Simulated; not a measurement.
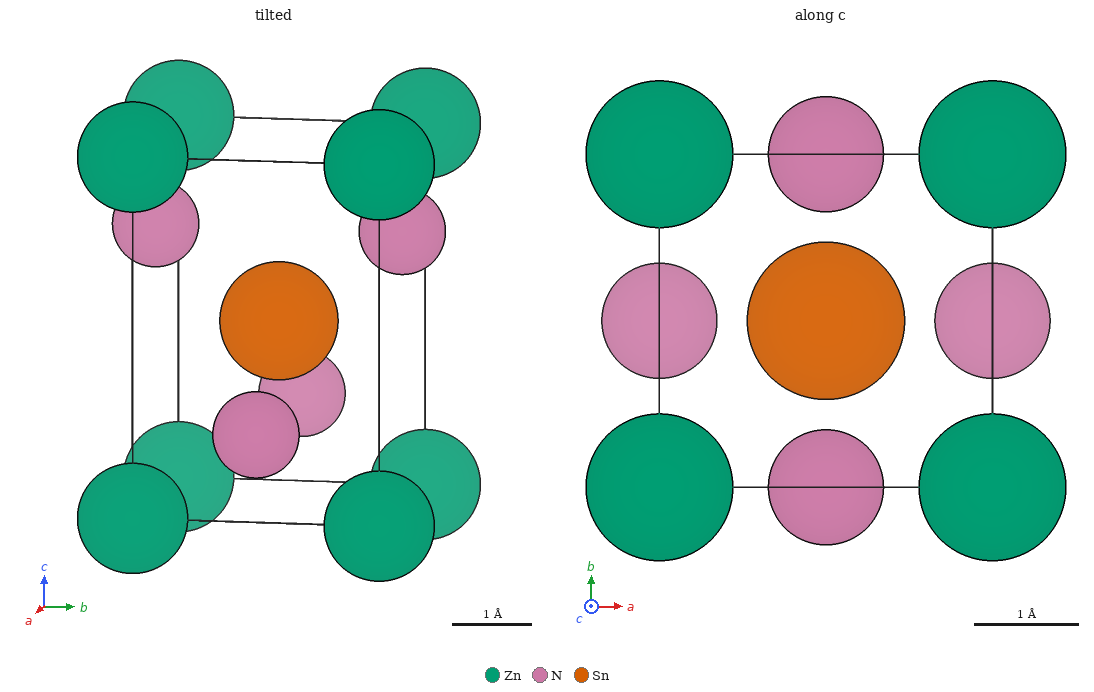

View slightly off an axis and along the c axis, drawn as a spheres-only model. The lines enclose the conventional unit cell; boundary atoms appear with their images.

ZnSnN₂, space group P-4m2 (No. 115), a = 3.217 Å, b = 3.217 Å, c = 4.700 Å, α = 90.00°, β = 90.00°, γ = 90.00°. Origin of the cell: a structure type filled with these elements by a generator (whether the compound takes this form wasn't checked). The cell was then strained or its atoms displaced on purpose. A calculation with the program used it as input.

This one geometry was computed with an electronic-structure code (DFT, plane waves, PAW) at three levels of theory: HSE06, r2SCAN and PBE. It was relaxed with r2SCAN and then strained.

### Which level gives the highest pressure at this volume, and what does that say about its equilibrium volume?

Highest: PBE (24.7 GPa), which points to the largest equilibrium volume. Lowest, with the smallest volume: HSE06 (19.3 GPa). Levels within 0.5 GPa of each other can't be told apart.

### How does the band gap change with the level of theory?

PBE: a gap of 0.24 eV, direct; r2SCAN: a gap of 0.55 eV, direct; HSE06: a gap of 1.44 eV, direct.

### Collect the results in a table.

| level | cutoff (eV) | k-mesh of the run's cell | gap (eV) | pressure (GPa) |
| --- | --- | --- | --- | --- |
| HSE06 | 420 | 6×6×4 | 1.44 | 19.3 |
| r2SCAN | 500 | 8×8×6 | 0.55 | 19.9 |
| PBE | 420 | 8×8×6 | 0.24 | 24.7 |

Gaps are taken on the k-mesh, the band path or extra points of each run.

Wall times with 4 atoms in the input: PBE single point, 2.4 s; r2SCAN single point, 5.3 s; HSE06 single point, 55 s. They ran on 4 threads (processor not recorded). The times give a sense of scale, and aren't a controlled comparison. The program was a development build.
